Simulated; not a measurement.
```yaml
crystal:
  lattice:
    - [5.09428, 2.93481, -0.14762]
    - [-1.70313, 2.96422, 0.02141]
    - [-1.33899, -0.83962, 8.27042]
  atoms:
    - { symbol: In, position: [0.00000, 0.50000, 0.00000] }
    - { symbol: In, position: [0.50000, 0.00000, 0.00000] }
    - { symbol: In, position: [0.27541, 0.99900, 0.33450] }
    - { symbol: In, position: [0.77541, 0.49900, 0.33450] }
    - { symbol: In, position: [0.22459, 0.50100, 0.66550] }
    - { symbol: In, position: [0.72459, 0.00100, 0.66550] }
```

Space group C2/m (the run itself found P-1); a structure generated by program, which may or may not match a known phase; computed without spin polarisation.

Level of theory: DFT PBE, scalar-relativistic, plane waves, PAW.

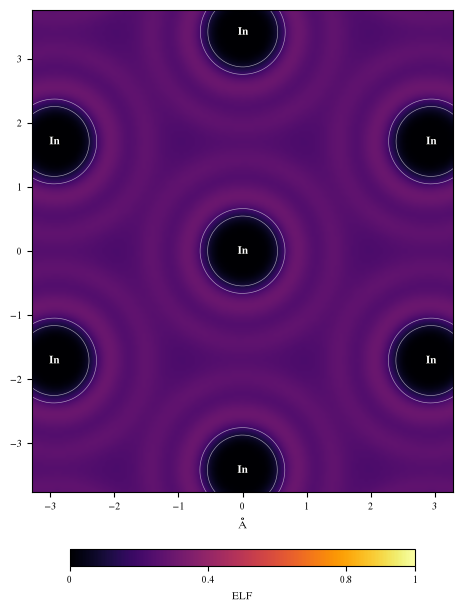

In. ELF on the (001) plane of the conventional cell.

Core electrons are frozen (PAW), and the valence fields are smoothed inside the atomic spheres.

**What does the map show?**

- The section cuts through In sites.
- In–In (3.42 Å): the ELF is about 0.25 at the midpoint; no shared electron pair shows on this line.

The PBE single point behind this (3 atoms in its input) needed 3.7 min of wall time on one thread of Arm Neoverse V1, with a peak memory of 2.2 GiB. Launch command: `dft run input.yaml --threads 1 --pin off --max-ram 2560MiB --backend cpu --events-out ev --progress --plain --runs-dir out`. The host was shared, so the time is rough. The program was a development build.
